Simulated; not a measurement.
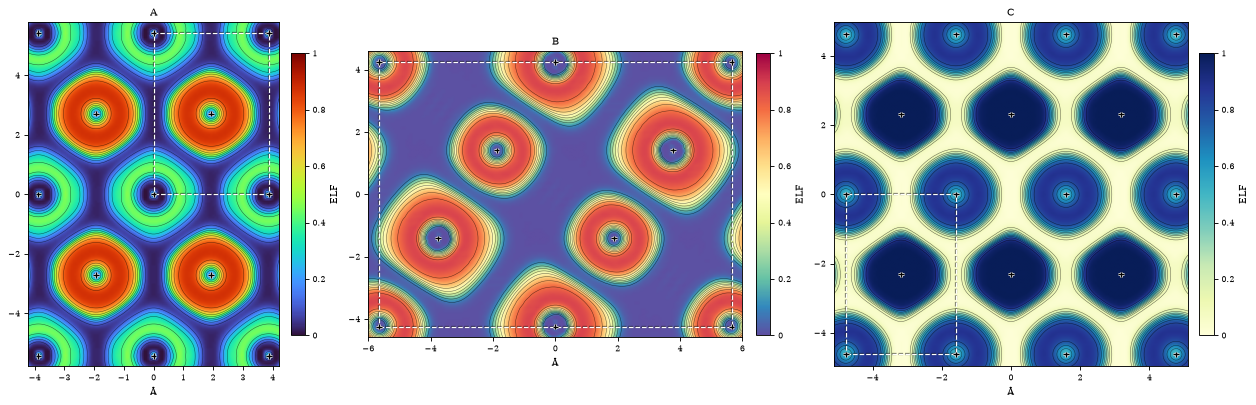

The electron localisation function of 3 systems, each on a plane through atoms (crosses mark nuclei in the plane).

These are results of DFT, r2SCAN, plane waves, PAW, not measurements.

System 1: TlCl, the (011) plane of the conventional cell. Space group P4/mmm; started from the CsCl prototype, which need not be the ambient phase; changed on purpose from its base cell (epitaxial xy strain +0.9%).

```xyz
2
Lattice="3.8738 0.0000 0.0000 0.0000 3.8738 0.0000 0.0000 0.0000 3.8109" Properties=species:S:1:pos:R:3 pbc="T T T"
Tl    0.0000    0.0000    0.0000
Cl    1.9369    1.9369    1.9054
```

System 2: KH, the (011) plane of the conventional cell. Space group P4/mmm; started from the CsCl prototype, which need not be the ambient phase; changed on purpose from its base cell (epitaxial xy strain -5.4%); computed pressure about 2 GPa in this cell.

```
K H
1.0
     3.18172    0.00000    0.00000
     0.00000    3.18172    0.00000
     0.00000    0.00000    3.35340
K H
1 1
Direct
  0.00000 0.00000 0.00000
  0.50000 0.50000 0.50000
```

System 3: RbBr, the (110) plane of the conventional cell. Space group R-3m; started from the rocksalt prototype, which need not be the ambient phase; changed on purpose from its base cell (shear 111 strain -5.7%).

Match each panel to its system.

Answer. Panel A is system 1, TlCl: the plane holds Tl and Cl. Tl–Cl (3.34 Å): the ELF is about 0.05 at the midpoint: no shared electron pair shows on this line. Panel B is system 3, RbBr: the plane holds Rb and Br. Rb–Br (3.40 Å): the ELF is about 0.05 at the midpoint: a largely ionic contact. Panel C is system 2, KH: the plane holds K and H. K–H (2.81 Å): the ELF climbs to about 1 towards the hydrogen (a hydride-like H with a filled shell, bound largely ionically).

Timing: 3 timed runs behind this (r2SCAN single point; inputs of 2 atoms) took 2.8 to 4.4 s of wall time each, on 4 threads (processor not recorded). Launch command: `dft run input.yaml --threads 4 --pin off --max-ram 3686MiB --backend cpu --events-out ev --progress --plain --runs-dir out`. The program was a development build.
